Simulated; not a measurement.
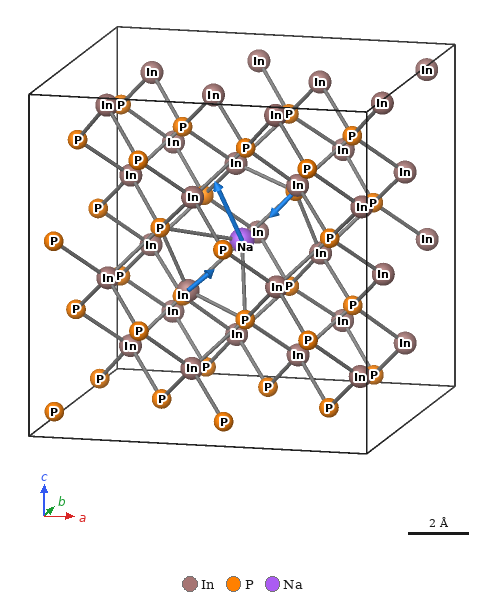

This is a relaxation of a defect cell of composition In32P32Na (cell charge +1). The starting structure is drawn; blue arrows show the displacements, at their true length.

A ball-and-stick model of the cell of the calculation (origin shifted), seen slightly off an axis.

The calculation used an electronic-structure code, DFT, PBEsol, PAW, plane waves. Set-up: plane-wave cutoff 420 eV; k-point mesh 1 × 1 × 1; mesh shifted by (0.25, 0.25, 0.25); no spin polarisation; atoms relaxed in a fixed cell; force threshold 0.03 eV/Å; at most 80 steps.

> Atoms of which element are displaced furthest, and by how much?

Sodium: up to 2.39 Å, against 1.31 Å for phosphorus.

> Describe the change and its energy.

After 17 geometry steps the energy has fallen by 3.071 eV per cell of the calculation. The largest force component goes from 0.78 to 0.029 eV/Å. The Na atom moves most: 2.39 Å along [−1 −1 3]. Largest moves by element: Na 2.39 Å, P 1.31 Å, In 1.21 Å. The cell doesn't change. Near-neighbour distances that change, for instance: In–P 5.135 → 2.622 Å, In–Na 5.231 → 3.043 Å, Na–P 4.350 → 2.611 Å, Na–P 3.218 → 4.897 Å. New near contacts form, among them: In–P (5.13 → 2.62 Å), Na–P (4.34 → 2.61 Å), Na–P (4.35 → 2.61 Å). Near contacts open, among them: Na–P (3.22 → 4.90 Å), Na–P (3.25 → 4.90 Å). Bond angles that change, for instance: In–P–Na 78.5° → 179.5°, In–P–Na 130.3° → 179.7°, P–In–P 78.1° → 109.0°.

Limits of the set-up: the cell is charged, on a uniform background, and energies carry no finite-size correction.

Timing: the PBEsol relaxation behind this (65 atoms in its input) took 13 s of wall time on one NVIDIA GB200 GPU, with 8 threads of Arm Neoverse V2. Launch command: `dft run in.yaml --threads 8 --pin off --max-ram 118750MiB --runs-dir r --events-out ev --progress --plain --backend cuda --devices 0, --max-vram 170GiB`. The host was shared with other jobs. The program was a development build.
